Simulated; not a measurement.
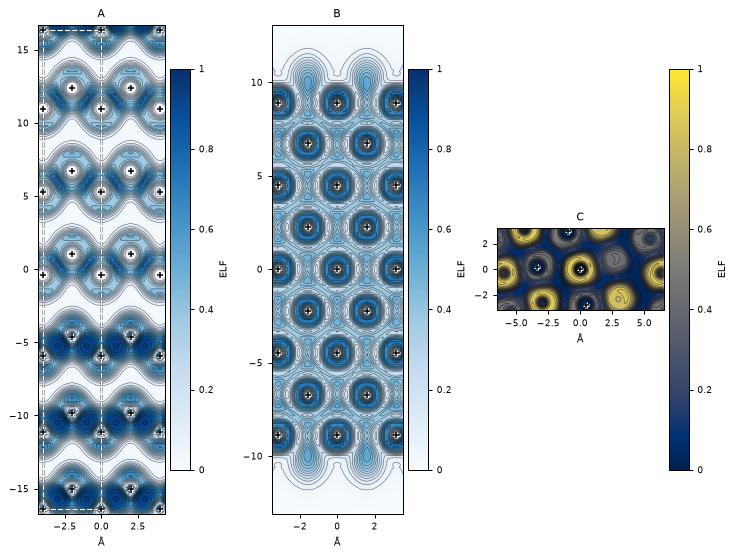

The electron localisation function of 3 systems, each on a plane through atoms (crosses mark nuclei in the plane).

Computed with DFT r2SCAN, scalar-relativistic, plane waves, PAW.

System 1: SiGe (interface cell), the (010) plane of the calculation cell. 

```
CELL_PARAMETERS angstrom
4.00081 0.00000 0.00000
0.00000 4.00081 0.00000
0.00000 0.00000 32.73491
ATOMIC_POSITIONS crystal
Si 0.00000 0.00000 0.00030
Si 0.50000 0.00000 0.04018
Si 0.50000 0.50000 0.08020
Si 0.00000 0.50000 0.12016
Si 0.00000 0.00000 0.16009
Si 0.50000 0.00000 0.20000
Si 0.50000 0.50000 0.23992
Si 0.00000 0.50000 0.27983
Si 0.00000 0.00000 0.31976
Si 0.50000 0.00000 0.35973
Si 0.50000 0.50000 0.39974
Si 0.00000 0.50000 0.43963
Ge 0.00000 0.00000 0.48118
Ge 0.50000 0.00000 0.52468
Ge 0.50000 0.50000 0.56801
Ge 0.00000 0.50000 0.61142
Ge 0.00000 0.00000 0.65482
Ge 0.50000 0.00000 0.69826
Ge 0.50000 0.50000 0.74167
Ge 0.00000 0.50000 0.78510
Ge 0.00000 0.00000 0.82851
Ge 0.50000 0.00000 0.87191
Ge 0.50000 0.50000 0.91525
Ge 0.00000 0.50000 0.95875
```

System 2: W (slab), the (110) plane of the calculation cell, a cut from vacuum to vacuum. 

```
CELL_PARAMETERS angstrom
1.58250 2.23799 0.00000
-1.58250 2.23799 0.00000
0.00000 0.00000 33.90394
ATOMIC_POSITIONS crystal
W 0.00000 0.00000 0.23784
W 0.50000 0.50000 0.30148
W 0.00000 0.00000 0.36786
W 0.50000 0.50000 0.43393
W 0.00000 0.00000 0.50000
W 0.50000 0.50000 0.56607
W 0.00000 0.00000 0.63214
W 0.50000 0.50000 0.69852
W 0.00000 0.00000 0.76216
```

System 3: PbS, the (111) plane of the conventional cell. Space group Pnma; a generated structure, not necessarily the stable one; computed pressure about 3 GPa in this cell; the program warned that the cutoff is below the recommended one.

**Match each panel to its system.**

Panel A is system 1, SiGe: the plane holds Si and Ge. Si–Si (2.39 Å): the ELF peaks at about 0.95 between the atoms, as expected for a shared electron pair. Panel B is system 2, W: the plane holds W. W–W (2.68 Å): the ELF is about 0.40 at the midpoint. Panel C is system 3, PbS: the plane holds Pb and S. Pb–S (2.82 Å): the ELF peaks at about 0.85 in the valence shell of S, 0.8 Å from its nucleus, and drops to about 0.25 between the two atoms.

Wall times: r2SCAN single point (24 atoms), 76 s on 4 threads of Arm Neoverse V2; r2SCAN cell relaxation (8 atoms), 7.4 min on 3 threads of Arm Neoverse V1; r2SCAN relaxation (9 atoms), 15 min on 4 threads of Arm Neoverse N1. Launch command of the longest: `dft run input.yaml --threads 4 --pin off --max-ram 10240MiB --backend cpu --events-out ev --progress --plain --runs-dir out`. The times give a sense of scale, and aren't a controlled comparison. The hosts were shared, so the times are rough. The program was a development build.
